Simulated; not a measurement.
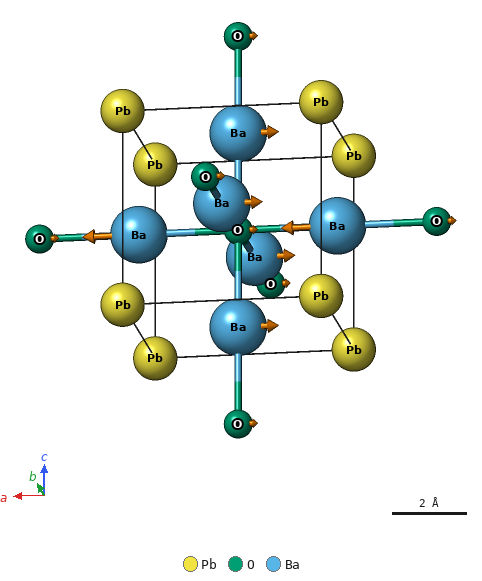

One vibrational mode of a crystal of Ba3PbO (a generated structure) at a fixed volume at the zone centre. The orange arrows give the relative displacements of the atoms. A ball-and-stick model of the cell of the calculation, seen from a free direction.

These are results of DFT PBE+D3(BJ), scalar-relativistic, plane waves, PAW, not measurements. (plane-wave cutoff 420 eV; k-point mesh 8 × 8 × 8; occupations fermi dirac; smearing width 0.15 eV; no spin polarisation)

The frequencies depend somewhat on the k-mesh and the smearing.

### What mode is this, and where does it lie in the spectrum?

This is the T₁u mode (triply degenerate; one member of the set is drawn) at 111 cm⁻¹, optical level 3 of 4, counted from below, infrared-active by symmetry. All motion is along a; of the bonds it mainly stretches Ba–O, some lengthening while others shorten. The crystal is a metal, so free carriers screen the infrared response.

The PBE+D3(BJ) phonon run behind this took 97 s on 2 threads of Intel Xeon 6975P-C (Granite Rapids), with a peak memory of 2.8 GiB. The host was shared with other jobs. The program was a development build.
